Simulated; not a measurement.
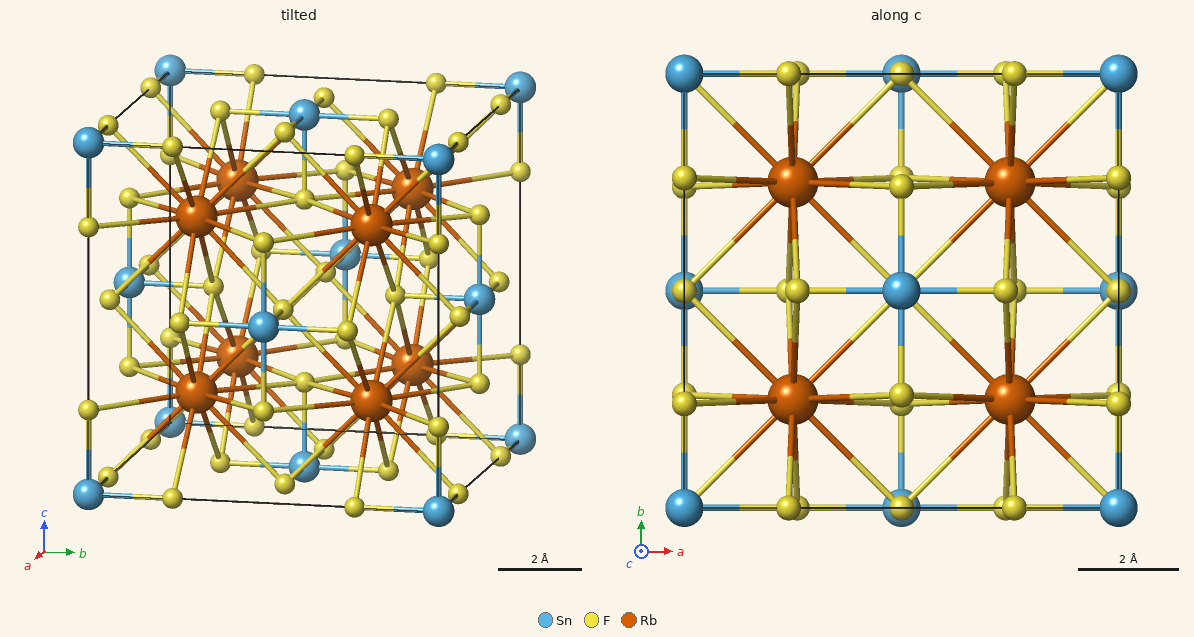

An orthographic ball-and-stick view of the structure, slightly off an axis and along the c axis. Thin lines show the conventional unit cell, with boundary atoms drawn in all their periodic places. Cell: a = 8.71 Å, b = 8.71 Å, c = 8.71 Å, α = 90.00°, β = 90.00°, γ = 90.00°.

Origin: a generated cell, made by putting these elements into a known structure type (the compound may or may not exist in this form); unrelaxed. An electronic-structure calculation with the program was run on it.

In words:

Answer. Its composition is Rb₂SnF₆. Space group Fm-3m (No. 225), lattice face-centred cubic. Atoms per cell: 36 (8 Rb, 4 Sn, 24 F). Sn is coordinated by six F in an octahedral arrangement at about 2.1 Å. Each F atom is coordinated by four Rb and one Sn in a distorted square pyramidal arrangement (about 3.1 Å to Rb, 2.1 Å to Sn). Each Rb has twelve F in a cuboctahedral arrangement at about 3.1 Å. With all bonds counted the structure is a three-dimensional framework. Leaving out the bonds to Rb, what remains is separate SnF6 groups.

Calculation details: unnamed code, DFT, PAW plane waves, PBEsol; E_cut = 420 eV, k-points about 0.25 Å⁻¹ apart, cold smearing of 0.038 eV, no spin polarisation.

Does it come out as a metal, or with a gap?

Answer. An insulator at this level, with a gap of 4.27 eV on the k-mesh.

Predict the Bader charges.

Answer. Rb +0.90 e; Sn +2.49 e; F -0.72 e.

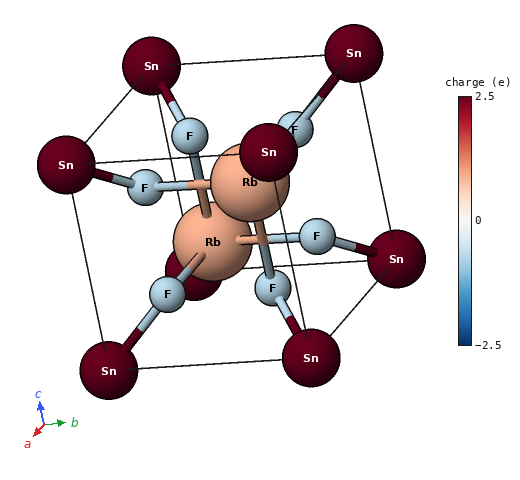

The atoms coloured by those charges. The run's cell of 9 atoms is drawn, so axes and origin can differ from the first picture.

Does the calculation find this structure at rest?

Answer. No. The largest force is 1.74 eV/Å, on F. The pressure is -6.1 GPa, so the cell would contract.

The run behind this (9 atoms in its input) needed 72 s (wall time) on one thread (processor not recorded). The program was a development build.
